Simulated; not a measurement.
# TaSe2 sheet: levels of theory

The task, for TaSe2 sheet: compare levels of theory; the runs are relaxing the atoms and single point.

Method: DFT PBE+D3(BJ), scalar-relativistic, plane waves, PAW, and further levels as typed in the inputs.

**1. The starting structure**

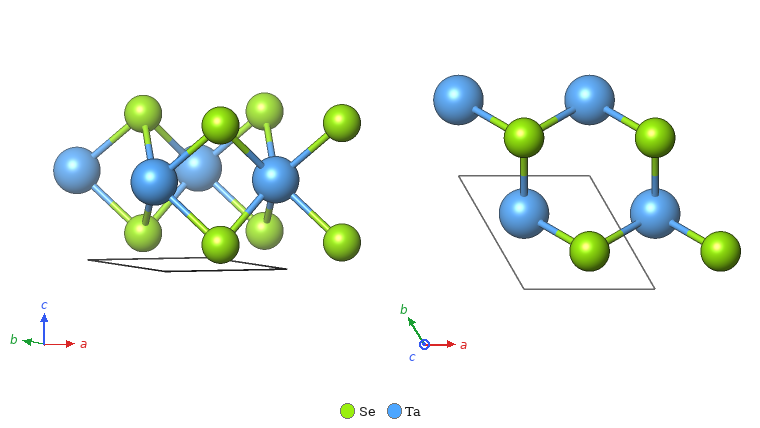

The starting structure, seen from the side (left, normal up) and from above (right) (selenium green, tantalum blue). 2×2×1 cells are drawn.

As a file:

```cif
data_structure
_symmetry_space_group_name_H-M 'P-6m2'
_symmetry_Int_Tables_number 187
_cell_length_a 3.4360
_cell_length_b 3.4360
_cell_length_c 21.3600
_cell_angle_alpha 90.000
_cell_angle_beta 90.000
_cell_angle_gamma 120.000
_cell_volume 218.39
loop_
_atom_site_label
_atom_site_type_symbol
_atom_site_symmetry_multiplicity
_atom_site_Wyckoff_symbol
_atom_site_fract_x
_atom_site_fract_y
_atom_site_fract_z
_atom_site_occupancy
Se1 Se 2 h 0.33333 0.66667 0.42135 1
Ta1 Ta 1 b 0.00000 0.00000 0.50000 1
```

**2. Relaxing the atoms: TaSe2 sheet, no spin**

The input, input.yaml:

```yaml
crystal:
  lattice:
    - [3.436, 0.0, 0.0]
    - [-1.718, 2.9756632874, 0.0]
    - [0.0, 0.0, 21.36]
  atoms:
    - { symbol: Se, position: [0.6666666667, 0.3333333333, 0.4213483146] }
    - { symbol: Ta, position: [0.3333333333, 0.6666666667, 0.5] }
    - { symbol: Se, position: [0.6666666667, 0.3333333333, 0.5786516854] }
  periodic: [true, true, false]
scf:
  occupations: { method: gaussian, width: 0.05 }
  n_extra_bands: 6
output:
  forces: true
  stress: false
  write_density: true
  write_potential: true
  elf: true
  volumetric_format: npy
kpoints:
  mp_grid: { grid: [16, 16, 1] }
hamiltonian:
  xc: pbe
  dispersion: d3bj
relax:
  f_tol: 0.01
  max_steps: 100
```

On the command line:

```
dft run input.yaml --threads 8 --pin off --max-ram 32768MiB --backend cpu --events-out ev --progress --plain --runs-dir out
```

Output (excerpt; [...] marks lines left out):

```text
Warning: crystal.periodic: the lattice vector that does not repeat stood 0.000° off the slab's normal, 21.360 Å along it as the deck builds it. The run solves the slab on a vector along the normal, 30.520 Å long, with every atom where it was (on the deck's vector they left 18.00 Å outside [...]
Warning: RAYON_NUM_THREADS=8 ignored (pool sized by the plan → 8); use --threads N
[...]
scf.n_extra_bands = 6 over 23 filled bands (N_el = 45.0): the run solves 29 bands
[...]
Pseudopotentials: kind: paw
Pseudopotential: Se, paw, valence charge 16, recommended cutoff 420 eV (normal), Se.paw
Pseudopotential: Ta, paw, valence charge 13, recommended cutoff 420 eV (normal), Ta.paw
Functional definition: PBE
[...]
Crystal: 3 atoms, lattice volume = 312.048 Å³
Basis set: ecut = 420 eV, 6065 PW (Γ), exchange–correlation on 48×48×432 points (8 copies of the dense FFT grid, shifted against one another)
Bands: 29, of which v1, the nominal top of the filled ones, is band 23 counted from 1 (22 counted from 0)
Symmetry: 12 space group operations
Space group: P-6m2 (ITA 187), of the structure as read, at distance tolerance 6.8e-5 Å
k-points: 30 of 256 (time reversal used)
[...]
SCF iter   1: F=—  HF=-20873.791694 eV  |F-HF|=—  |Δ(HF+E_count)|=         —  Δρ=2.04e-3  dr2=4.04e-2  ethr=1.77e-3  ⟨swp⟩=13.7  Hψ=5767  notcnv=0
[...]
relax step   1: F+E_penalty+E_count = -20873.79567796 eV  Δ(F+E_penalty+E_count) = +0.000e0 eV  max|allowed force component| = 1.030e-3 eV/Å  Δτ_max = 0.0000 Å  (6 SCF iters, dr2 threshold 2.50e-6 eV, accepted)
[...]
relax step   2: F+E_penalty+E_count = -20873.79567888 eV  Δ(F+E_penalty+E_count) = -9.187e-7 eV  max|allowed force component| = 8.734e-4 eV/Å  Δτ_max = 0.0000 Å  (3 SCF iters, accepted)
NSCF: frozen V_eff on 30 k-points
[...]
WARN: The input density's exchange-correlation potential varies sharply where the density is thin. Do not read a vacuum level from v_tot or v_xc, or from such a field of the output density. On a cell that repeats whose density bears no net charge and no dipole along the vacuum's axis use [...]
SCF converged after 3 iterations
Free energy (F): -20873.795679 eV
[...]
E sigma→0 (E₀):  -20873.794020 eV
Entropy (-TS):   -0.003317 eV (-1.106 meV/atom)
Fermi energy:    -5.349702 eV
[...]
--- Forces (eV/Å), atoms counted from 1 ---
  atom   1  Se    -0.00000000     0.00000000    -0.00087343
  atom   2  Ta    -0.00000000     0.00000000     0.00000000
  atom   3  Se    -0.00000000     0.00000000     0.00087343
[...]
--- Band table (eV; the first three rows and the last of 30) ---
[...]
  the weakly bound empty levels are not read free of the cell's end (no_gap_told)
--- Relaxed structure (2 steps of the walk, 2 accepted, 0 SCFs on fresh bases) ---
  F+E_penalty+E_count = -20873.79567888 eV   max|allowed force component| = 8.734e-4 eV/Å
  cell:  # Å, volume = 312.0480 Å³
    - [3.4359999999980766, 0.0, 0.0]
    - [-1.7179999999990383, 2.9756632874016655, 0.0]
    - [0.0, 0.0, 30.520000000576]
  atoms:
    - { symbol: Se, position: [0.6666666666666666, 0.3333333333333333, 0.2948885976306076] }
    - { symbol: Ta, position: [0.33333333333333337, 0.6666666666666667, 0.34993446919392] }
    - { symbol: Se, position: [0.6666666666666666, 0.3333333333333333, 0.4049803407572324] }
```

Run time: 9.6 s. Hardware: 8 threads of Intel Xeon at 2.70GHz, shared host; peak memory 0.94 GiB.

The steps of the relaxation:

| step | E - E(step 1) (eV/cell) | largest force component (eV/Å) |
| --- | --- | --- |
| 1 | 0.0000 | 0.0010 |
| 2 | 0.0000 | 0.0009 |

Step 1 is the start.

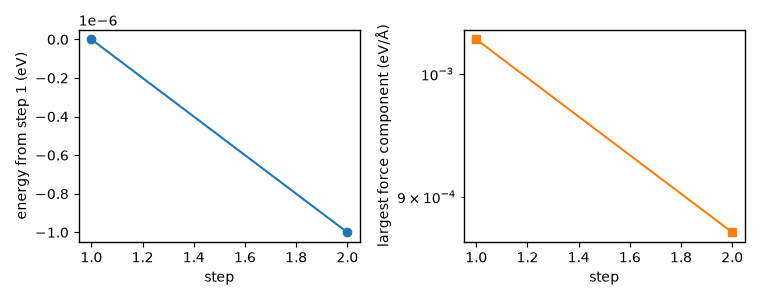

Energy and largest force along the relaxation.

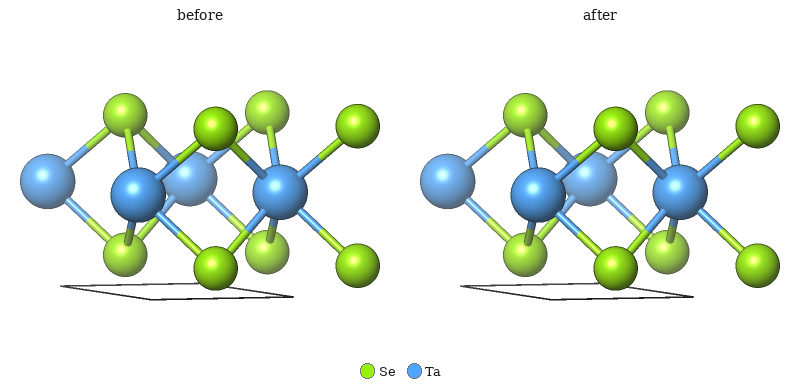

The structure before (left) and after (right) the relaxation, drawn at the same scale. The change is too small to see at this scale.

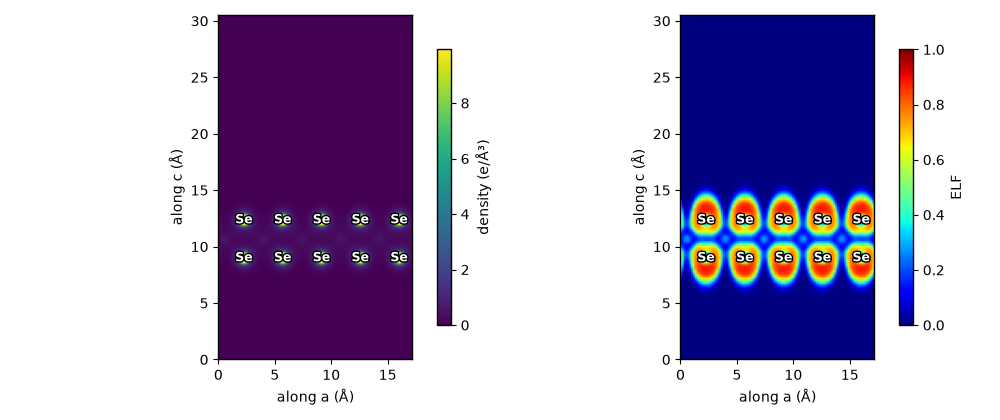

Density (left) and ELF (right) in a lattice plane of the grid's cell (edges 3.44 and 30.52 Å, at 0.333 of the third edge), which holds Se. Only atoms in the plane are labelled; the density scale stops at 9.93 e/Å³. Both are smooth fields of the valence electrons: close to the nuclei they are not physical.

The highest ELF values outside the cores: 0.89 beside Se, off the lines to its neighbours, 1.0 Å from Se; 0.80 on the Se–Ta line, 0.9 Å from Se.

**3. Single point: LDA**

It takes the final geometry of step 2.

The input, input.yaml:

```yaml
crystal:
  lattice:
    - [3.436, 0.0, 0.0]
    - [-1.718, 2.9756632874, 0.0]
    - [0.0, 0.0, 30.5200000006]
  atoms:
    - { symbol: Se, position: [0.6666666667, 0.3333333333, 0.2948885976] }
    - { symbol: Ta, position: [0.3333333333, 0.6666666667, 0.3499344692] }
    - { symbol: Se, position: [0.6666666667, 0.3333333333, 0.4049803408] }
  periodic: [true, true, false]
scf:
  occupations: { method: gaussian, width: 0.05 }
  n_extra_bands: 8
output:
  eigenvalues: true
kpoints:
  mp_grid: { grid: [16, 16, 1] }
hamiltonian:
  xc: lda
```

On the command line:

```
dft run input.yaml --threads 8 --pin off --max-ram 32768MiB --backend cpu --events-out ev --progress --plain --runs-dir out
```

Output (excerpt; [...] marks lines left out):

```text
Warning: RAYON_NUM_THREADS=8 ignored (pool sized by the plan → 8); use --threads N
scf.n_extra_bands = 8 over 23 filled bands (N_el = 45.0): the run solves 31 bands
[...]
[... 3 set-up lines as earlier in the session ...]
Functional definition: SPW92
[...]
Crystal: 3 atoms, lattice volume = 312.048 Å³
Basis set: ecut = 420 eV, 6065 PW (Γ)
Bands: 31, of which v1, the nominal top of the filled ones, is band 23 counted from 1 (22 counted from 0)
[... 2 set-up lines as earlier in the session ...]
k-points: 30 of 256 (time reversal used)
[...]
SCF iter   1: F=—  HF=-20451.440223 eV  |F-HF|=—  |Δ(HF+E_count)|=         —  Δρ=2.56e-3  dr2=1.40e-2  ethr=1.77e-3  ⟨swp⟩=13.7  Hψ=6328  notcnv=0  defer=12
[...]
SCF iter   7: F=-20451.446060 eV  HF=-20451.446060 eV  |F-HF|=2.39e-9  |Δ(HF+E_count)|=   1.04e-7  Δρ=1.15e-6  dr2=1.02e-8  ethr=2.22e-10  ⟨swp⟩=16.2  Hψ=4710  notcnv=0
[...]
SCF converged after 7 iterations
Free energy (F): -20451.446060 eV
[...]
E sigma→0 (E₀):  -20451.444537 eV
Entropy (-TS):   -0.003048 eV (-1.016 meV/atom)
Fermi energy:    -5.633137 eV
[...]
--- Band table (eV; the first three rows and the last of 30) ---
[...]
  ° read free of the cell's end (the report's vacuum.weakly_bound_levels)
```

It took 5.7 s on 8 threads of Intel Xeon at 2.70GHz, shared host; peak memory 0.84 GiB.

**4. Single point: PBE**

It takes the final geometry of step 2.

Changes to input.yaml since step 3:

```diff
@@ -18,2 +18,2 @@
 hamiltonian:
-  xc: lda
+  xc: pbe
```

On the command line:

```
dft run input.yaml --threads 8 --pin off --max-ram 32768MiB --backend cpu --events-out ev --progress --plain --runs-dir out
```

Output (excerpt; [...] marks lines left out):

```text
Warning: RAYON_NUM_THREADS=8 ignored (pool sized by the plan → 8); use --threads N
scf.n_extra_bands = 8 over 23 filled bands (N_el = 45.0): the run solves 31 bands
[...]
[... 4 set-up lines as earlier in the session ...]
[...]
Crystal: 3 atoms, lattice volume = 312.048 Å³
Basis set: ecut = 420 eV, 6065 PW (Γ)
Bands: 31, of which v1, the nominal top of the filled ones, is band 23 counted from 1 (22 counted from 0)
[... 2 set-up lines as earlier in the session ...]
k-points: 30 of 256 (time reversal used)
[...]
SCF iter   1: F=—  HF=-20872.846157 eV  |F-HF|=—  |Δ(HF+E_count)|=         —  Δρ=2.05e-3  dr2=4.18e-2  ethr=1.77e-3  ⟨swp⟩=13.6  Hψ=6314  notcnv=0  defer=7
[...]
SCF iter   7: F=-20872.850986 eV  HF=-20872.850986 eV  |F-HF|=4.40e-8  |Δ(HF+E_count)|=   6.83e-7  Δρ=3.39e-6  dr2=4.40e-8  ethr=2.22e-10  ⟨swp⟩=15.4  Hψ=5565  notcnv=0
[...]
SCF converged after 7 iterations
Free energy (F): -20872.850986 eV
[...]
E sigma→0 (E₀):  -20872.849328 eV
Entropy (-TS):   -0.003317 eV (-1.106 meV/atom)
Fermi energy:    -5.349803 eV
[...]
--- Band table (eV; the first three rows and the last of 30) ---
[...]
  ° read free of the cell's end (the report's vacuum.weakly_bound_levels)
```

It took 5.6 s on 8 threads of Intel Xeon at 2.70GHz, shared host; peak memory 0.84 GiB.

**5. Single point: r2SCAN**

It takes the final geometry of step 2.

Changes to input.yaml since step 4:

```diff
@@ -15,2 +15,6 @@
   eigenvalues: true
+  write_density: true
+  write_potential: true
+  elf: true
+  volumetric_format: npy
 kpoints:
@@ -18,2 +22,2 @@
 hamiltonian:
-  xc: pbe
+  xc: r2scan
```

On the command line:

```
dft run input.yaml --threads 8 --pin off --max-ram 32768MiB --backend cpu --events-out ev --progress --plain --runs-dir out
```

Output (excerpt; [...] marks lines left out):

```text
Warning: RAYON_NUM_THREADS=8 ignored (pool sized by the plan → 8); use --threads N
scf.n_extra_bands = 8 over 23 filled bands (N_el = 45.0): the run solves 31 bands
[...]
[... 1 set-up line as earlier in the session ...]
Pseudopotential: Se, paw, valence charge 16, recommended cutoff 500 eV (meta_gga), Se.paw
Pseudopotential: Ta, paw, valence charge 13, recommended cutoff 500 eV (meta_gga), Ta.paw
Functional definition: r2SCAN
[...]
Crystal: 3 atoms, lattice volume = 312.048 Å³
Basis set: ecut = 500 eV, 7959 PW (Γ), exchange–correlation on 108×108×900 points (64 copies of the dense FFT grid, shifted against one another)
Bands: 31, of which v1, the nominal top of the filled ones, is band 23 counted from 1 (22 counted from 0)
[... 2 set-up lines as earlier in the session ...]
k-points: 30 of 256 (time reversal used)
[...]
SCF iter   1: F=—  HF=-20903.266818 eV  |F-HF|=—  |Δ(HF+E_count)|=         —  Δρ=3.79e-3  dr2=1.60e-1  dr2_τ=2.43e-2  ethr=1.77e-3  ⟨swp⟩=14.1  Hψ=6455  notcnv=0  defer=3
[...]
SCF iter   8: F=-20903.290799 eV  HF=-20903.290799 eV  |F-HF|=1.94e-8  |Δ(HF+E_count)|=   5.26e-7  Δρ=2.98e-6  dr2=3.15e-8  dr2_τ=1.17e-9  ethr=2.22e-10  ⟨swp⟩=17.1  Hψ=4753  notcnv=0
[...]
WARN: The output density's exchange-correlation potential varies sharply where the density is thin. Do not read a vacuum level from v_tot or v_xc, or from such a field of the output density. On a cell that repeats whose density bears no net charge and no dipole along the vacuum's axis use [...]
SCF converged after 8 iterations
Free energy (F): -20903.290799 eV
[...]
E sigma→0 (E₀):  -20903.288823 eV
Entropy (-TS):   -0.003952 eV (-1.317 meV/atom)
Fermi energy:    -5.509289 eV
[...]
--- Band table (eV; the first three rows and the last of 30) ---
[...]
  ° read free of the cell's end (the report's vacuum.weakly_bound_levels)
```

It took 15 s on 8 threads of Intel Xeon at 2.70GHz, shared host; peak memory 1.6 GiB.

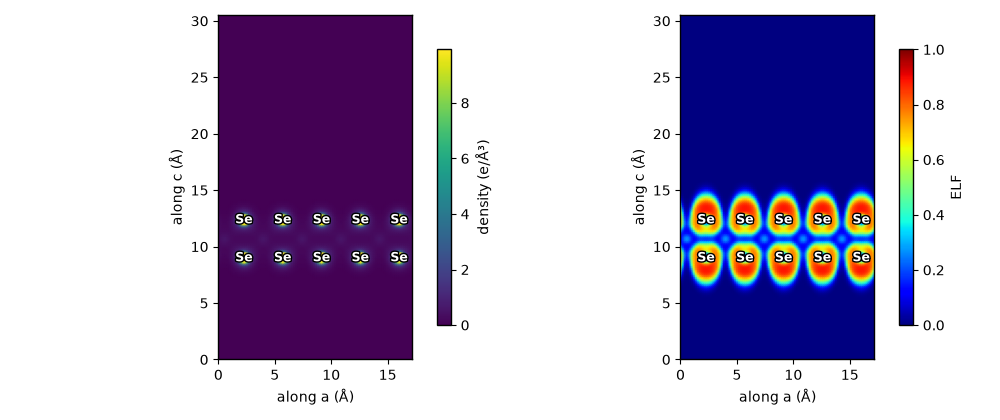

Density (left) and ELF (right) in a lattice plane of the grid's cell (edges 3.44 and 30.52 Å, at 0.333 of the third edge), which holds Se. Only atoms in the plane are labelled; the density scale stops at 9.92 e/Å³. Both are smooth fields of the valence electrons: close to the nuclei they are not physical.

The highest ELF values outside the cores: 0.89 beside Se, off the lines to its neighbours, 1.0 Å from Se; 0.81 on the Se–Ta line, 0.9 Å from Se.

**6. Single point: HSE06, mesh 10×10×1**

It takes the final geometry of step 2.

Changes to input.yaml since step 5:

```diff
@@ -15,9 +15,5 @@
   eigenvalues: true
-  write_density: true
-  write_potential: true
-  elf: true
-  volumetric_format: npy
 kpoints:
-  mp_grid: { grid: [16, 16, 1] }
+  mp_grid: { grid: [10, 10, 1] }
 hamiltonian:
-  xc: r2scan
+  xc: hse06
```

On the command line:

```
dft run input.yaml --threads 8 --pin off --max-ram 32768MiB --backend cpu --events-out ev --progress --plain --runs-dir out
```

Output (excerpt; [...] marks lines left out):

```text
Warning: RAYON_NUM_THREADS=8 ignored (pool sized by the plan → 8); use --threads N
scf.n_extra_bands = 8 over 23 filled bands (N_el = 45.0): the run solves 31 bands
[...]
[... 3 set-up lines as earlier in the session ...]
Functional definition: HSE06
[...]
Crystal: 3 atoms, lattice volume = 312.048 Å³
Basis set: ecut = 420 eV, 6065 PW (Γ)
Bands: 31, of which v1, the nominal top of the filled ones, is band 23 counted from 1 (22 counted from 0)
[... 2 set-up lines as earlier in the session ...]
k-points: 14 of 100 (time reversal used)
[...]
hybrid outer 1: dexx = +1.058e-2 eV, tail = 1.09e-4 eV
[...]
Frozen-core exchange: fock
[...]
SCF iter   4: F=-20876.508344 eV  HF=-20876.508344 eV  |F-HF|=2.95e-8  |Δ(HF+E_count)|=   3.89e-7  Δρ=2.31e-6  dr2=3.18e-8  ethr=4.36e-11  ⟨swp⟩=5.2  Hψ=1541  notcnv=0  defer=4
[...]
hybrid outer 2: dexx = +5.787e-7 eV, tail = 9.46e-8 eV, Δε = 1.86e-3 eV (about 1.23e-4 eV left of the loop's levels)
hybrid SCF converged: 2 outer / 11 inner (+9 warm-up), last move |dexx| = 5.79e-7 eV, tail = 9.46e-8 eV
Stability not checked: this state was not tested for a lower state beside it, because the functional holds exact exchange (a hybrid, or Hartree-Fock), whose exchange loop this test does not read (fock_operator; see scf.lower_state_search)
Free energy (F): -20876.508344 eV
Frozen-core exchange: fock
[...]
E sigma→0 (E₀):  -20876.505994 eV
Entropy (-TS):   -0.004701 eV (-1.567 meV/atom)
Fermi energy:    -5.564638 eV
[...]
--- Band table (eV; the first three rows and the last of 14) ---
[...]
  the weakly bound empty levels are not read free of the cell's end (exact_exchange)
```

Run time: 70 s. Hardware: 8 threads of Intel Xeon at 2.70GHz, shared host; peak memory 9.2 GiB.

**7. The runs side by side**

| step | level | k mesh | energy (eV) | gap on the mesh (eV) | time |
| --- | --- | --- | --- | --- | --- |
| 2 | PBE+D3(BJ) | 16×16×1 | -20873.794 | 0.00 | 9.6 s |
| 3 | LDA | 16×16×1 | -20451.445 | 0.00 | 5.7 s |
| 4 | PBE | 16×16×1 | -20872.849 | 0.00 | 5.6 s |
| 5 | r2SCAN | 16×16×1 | -20903.289 | 0.00 | 15 s |
| 6 | HSE06 | 10×10×1 | -20876.506 | 0.00 | 70 s |

Totals of different systems or levels have different zeros; only balanced differences at one level mean anything.

The runs treat Ta without spin-orbit coupling. Spin polarisation is off in the runs that give these values; a magnetic solution could lie lower.
